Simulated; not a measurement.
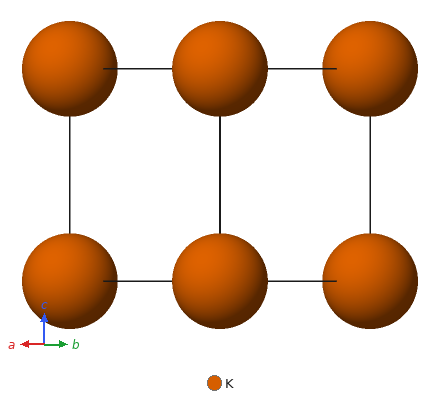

The structure, seen along [110]; the drawing may span several cells.

Given this structure, the input geometry of an electronic-structure calculation (not necessarily at equilibrium); the starting structure was generated, so it need not be a known form of this composition, written in its standard cell:

```yaml
crystal:
  lattice:
    - [4.25485, 0.00000, 0.00000]
    - [0.00000, 4.25485, 0.00000]
    - [0.00000, 0.00000, 4.25485]
  atoms:
    - { symbol: K, position: [0.00000, 0.00000, 0.00000] }
```

Q: Predict the [110] zone-axis pattern (200 kV, kinematic, B = 0.3 Å²).

A: The spots form a rectangular net whose two shortest vectors correspond to d = 4.25 Å and 3.01 Å, 90.0° apart. They are 0 0 1 and 1 -1 0. The pattern has symmetry 2mm. No reflection of this zone is absent.

Strongest reflections with d > 0.99 Å, one of each family (|F|² from tabulated Gaussian fits of the electron scattering factors, times a small damping for the curvature of the Ewald sphere):

```tsv
hkl	d (Å)	I (strongest = 100)
0 0 1	4.255	100
1 -1 0	3.009	58
1 -1 1	2.457	41
0 0 2	2.127	31
1 -1 2	1.737	21
2 -2 0	1.504	15
```

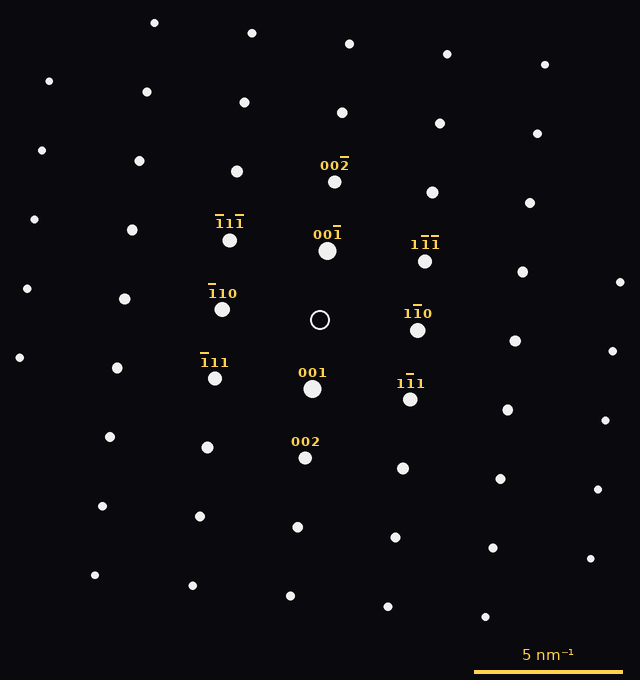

Calculated pattern, seen from the source side with [110] pointing towards the source.

Run time: the calculation behind this took 1.8 s on 2 threads of Arm Neoverse V1. The host was shared with other jobs. The program was a development build.
